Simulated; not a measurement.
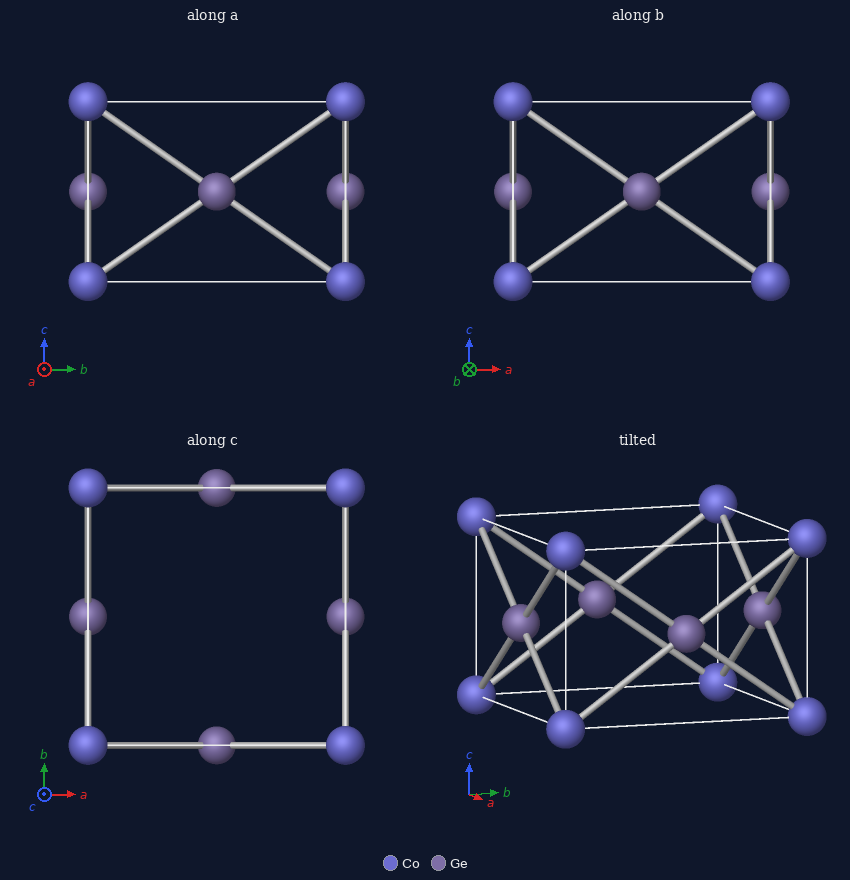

The crystal in a ball-and-stick representation, seen along the a axis, along the b axis, along the c axis and slightly off an axis. Thin lines show the conventional unit cell, with boundary atoms drawn in all their periodic places.

Lattice parameters: a = 4.0626 Å, b = 4.0626 Å, c = 2.8395 Å, α = 90.000°, β = 90.000°, γ = 90.000°.

> Give the structure in the form of a CIF in P1 with every atom of the cell.

```cif
data_structure
_symmetry_space_group_name_H-M 'P 1'
_symmetry_Int_Tables_number 1
_cell_length_a 4.0626
_cell_length_b 4.0626
_cell_length_c 2.8395
_cell_angle_alpha 90.000
_cell_angle_beta 90.000
_cell_angle_gamma 90.000
_cell_volume 46.86
loop_
_atom_site_label
_atom_site_type_symbol
_atom_site_fract_x
_atom_site_fract_y
_atom_site_fract_z
_atom_site_occupancy
Co1 Co 0.0000 0.0000 0.0000 1
Ge1 Ge 0.0000 0.5000 0.5000 1
Ge2 Ge 0.5000 0.0000 0.5000 1
```

The structure comes from a random cell made by a generator, so it need not be a real form of the compound. The picture shows the end point of a geometry optimisation with DFT PBE, scalar-relativistic, plane waves, PAW.

The PBE cell relaxation behind this (3 atoms in its input) took 39 s on one thread of AMD EPYC 9R45 (Zen 5), with a peak memory of 0.59 GiB. Command: `dft run input.yaml --threads 1 --pin off --max-ram 2560MiB --backend cpu --events-out ev --progress --plain --runs-dir out`. The host was shared, so the time is rough. The program was a development build.
